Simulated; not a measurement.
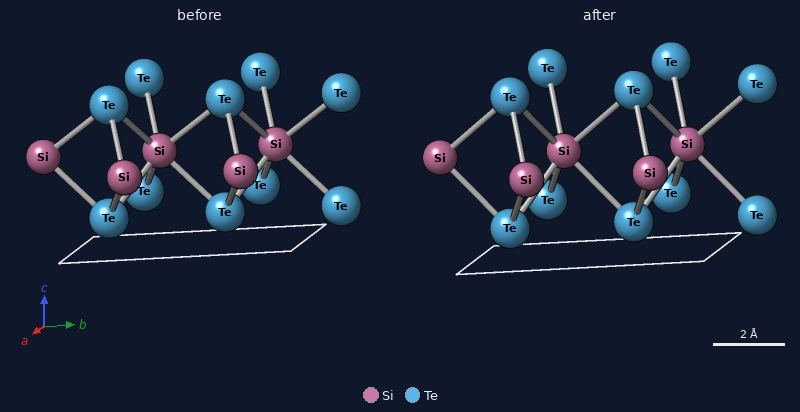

The structure of a slab of composition SiTe2 before (left) and after (right) a relaxation, at one scale.

A ball-and-stick model of the 1 × 2 repeat of the cell, outlined in the plane, without the vacuum, seen slightly off an axis.

All numbers below come from DFT, PBE, plane waves, PAW.

Input
```yaml
crystal:
  lattice:
    - [3.3592008, 0.0, 0.0]
    - [-1.6796004, 2.9091532292, 0.0]
    - [0.0, 0.0, 18.0]
  atoms:
    - { symbol: Si, position: [0.3333333333, 0.6666666667, 0.5] }
    - { symbol: Te, position: [0.6666666667, 0.3333333333, 0.5911069333] }
    - { symbol: Te, position: [0.6666666667, 0.3333333333, 0.4088930667] }
  periodic: [true, true, false]
kpoints:
  mp_grid: { grid: [12, 12, 1] }
hamiltonian:
  xc: pbe
scf:
  occupations: { method: fermi_dirac, width: 0.02 }
relax:
  f_tol: 0.005
  cell: {}
```

> What changed between the two?

The largest moves, 0.27 Å, are those of Te2 and Te3. Te2 goes along the normal (+c). Si stays in place. In the plane the drawn cell goes a 3.359 → 3.578 Å (+6.5 %), b 6.718 → 7.156 Å (+6.5 %). Some distances before and after: Te2–Te3 3.280 → 3.815 Å, Si1–Te2 2.540 → 2.812 Å. Bond angles that change, for instance: Te2–Si1–Te3 80.4° → 85.4°, Si1–Te2–Si1 82.8° → 79.0°, Te2–Si1–Te2 82.8° → 79.0°. The energy falls by 1.334 eV per cell of the calculation in 7 accepted moves (8 points after the start). Largest force component: 3.9 eV/Å at the start, 0.0025 eV/Å at the end. The SCF was repeated once at an unchanged geometry on a basis and grid sized afresh for the cell, which shifted the energy by 2.0 meV per cell of the calculation at most. The program noted that it reset the height of the cell.

Timing: the PBE relaxation behind this (3 atoms in its input) took 15 s on one NVIDIA H100 GPU, with 2 threads of AMD EPYC 7R13 (Zen 3). The host was shared, and the program was a development build.
